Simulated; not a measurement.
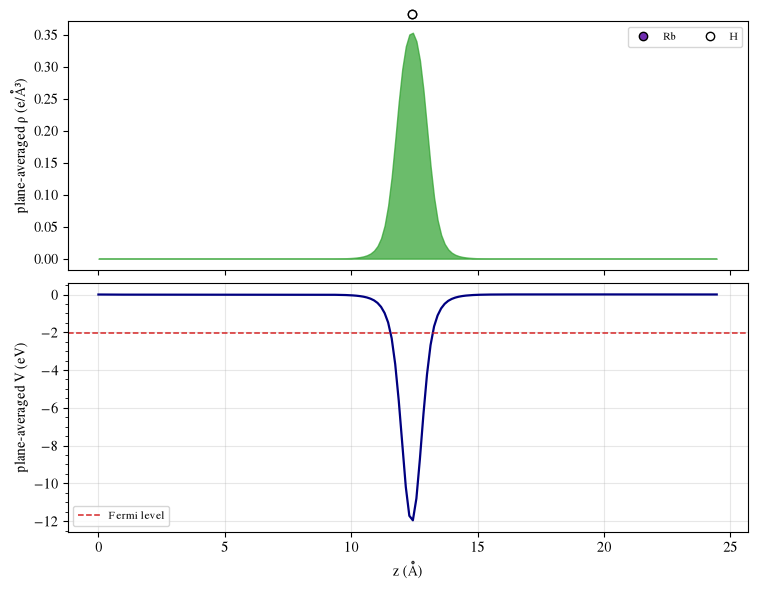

The picture shows: RbH (slab). Plane average of the electrostatic potential energy of an electron and of the valence electron density across the slab. Circles mark the heights of the atoms.

Started from the honeycomb monolayer prototype, which need not be the ambient phase.

Level of theory: DFT, r2SCAN, plane waves, PAW.

In a PAW calculation such maps are meaningful between the atoms, not at the nuclei.

> How far above the Fermi level of the calculation is the vacuum level?

2.0 eV. The slab has a gap, so where the Fermi level lies in it, or at its edge, is a convention, and this isn't a work function in the metallic sense.

> What are the slab's thickness and the vacuum gap?

The outermost nuclei are 0.0 Å apart, in 1 atomic plane; the rest of the cell's height, 24.6 Å, is vacuum.

Cost: the r2SCAN relaxation behind this (2 atoms in its input) needed 31 s of wall time on one NVIDIA H100 GPU, with 2 threads of AMD EPYC 7R13 (Zen 3). The host was shared, so the time is rough. The program was a development build.
